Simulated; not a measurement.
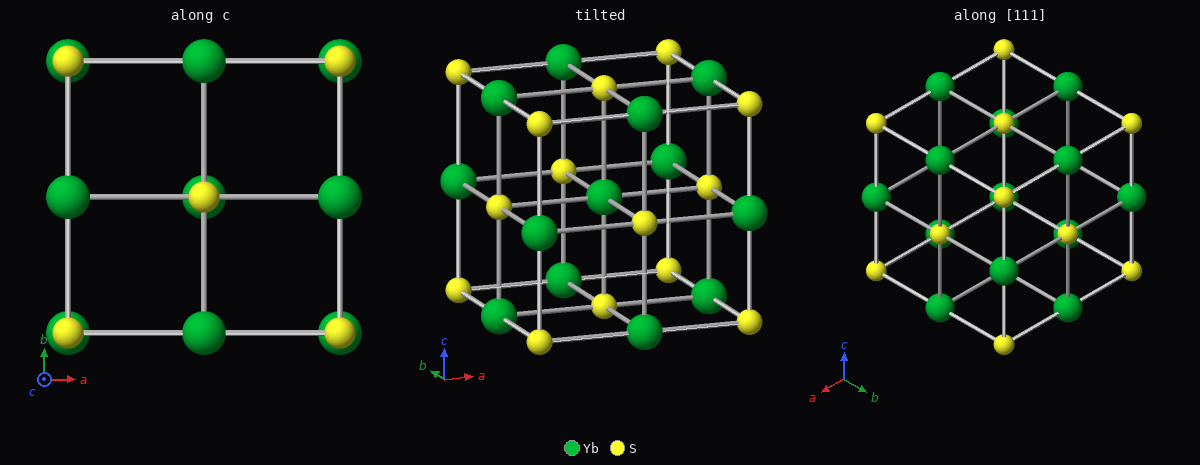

View along the c axis, slightly off an axis and along [111], drawn as a ball-and-stick model. Lines trace the edges of the conventional unit cell.

Bonding distances used: S–Yb up to 3.58 Å (cut-off distances).

> What composition does the cell have?

YbS. The cell holds 4 Yb, 4 S, counting shared atoms by their share.

> Which Bravais lattice does it have?

Face-centred cubic.

> Which atoms are bonded to Yb?

Six S in an octahedral arrangement.

> How do the bonded atoms link up through the crystal?

The bonds build a three-dimensional framework.

Starting structure: a structure type known for this compound. The cell was then strained or its atoms displaced on purpose. The program was used for an electronic-structure calculation on it.

Timing: the r2SCAN single point behind this (2 atoms in its input) took 2.2 s on 4 threads of Arm Neoverse V2, with a peak memory of 0.48 GiB. The host was shared, and the program was a development build.
